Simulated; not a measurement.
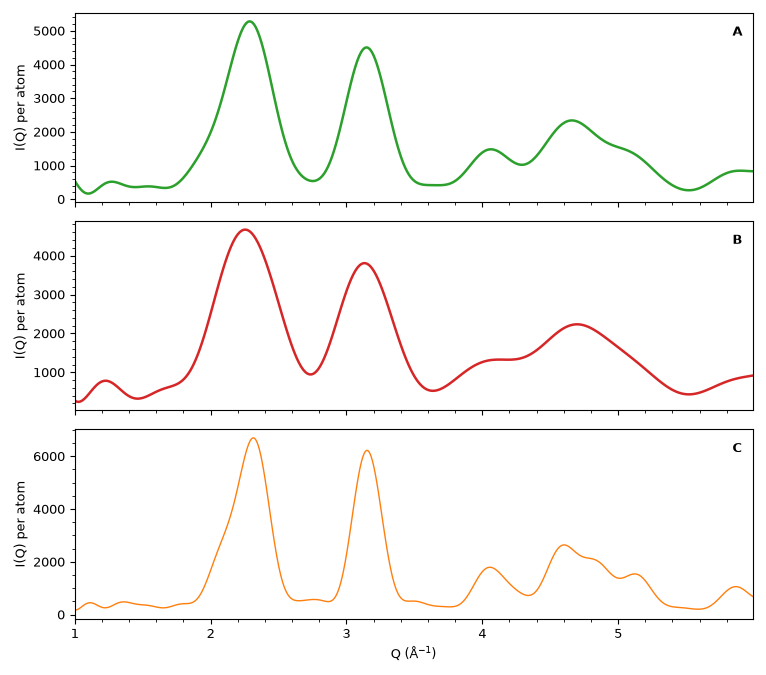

X-ray scattering of spheres cut from the crystal structure of Hf₃N₂ (P-62m, a = 5.382 Å, b = 5.382 Å, c = 2.954 Å, α = 90.00°, β = 90.00°, γ = 120.00°), calculated atom by atom with the Debye equation (B = 0.5 Å², no relaxation of the surface). Structure used: the end point of a relaxation with DFT PBE, scalar-relativistic, plane waves, PAW; the starting structure was generated, so it need not be a known form of this composition.

Question: The spheres are 14, 20 and 28 Å across. Which curve is which?

Answer: curve A: 20 Å (271 atoms); curve B: 14 Å (111 atoms); curve C: 28 Å (773 atoms). Peak widths go roughly as 2π/D, so the largest sphere has the sharpest peaks.

Question: Index the main peaks of the largest sphere.

Answer: Q ≈ 2.31 Å⁻¹: 110; Q ≈ 3.15 Å⁻¹: 111; Q ≈ 4.06 Å⁻¹: 300; Q ≈ 4.60 Å⁻¹: 301 + 220.

Timing: the PBE cell relaxation behind this (5 atoms in its input) took 2.7 min on one thread of Intel Xeon 6975P-C (Granite Rapids), with a peak memory of 0.79 GiB. The host was shared with other jobs. The program was a development build.
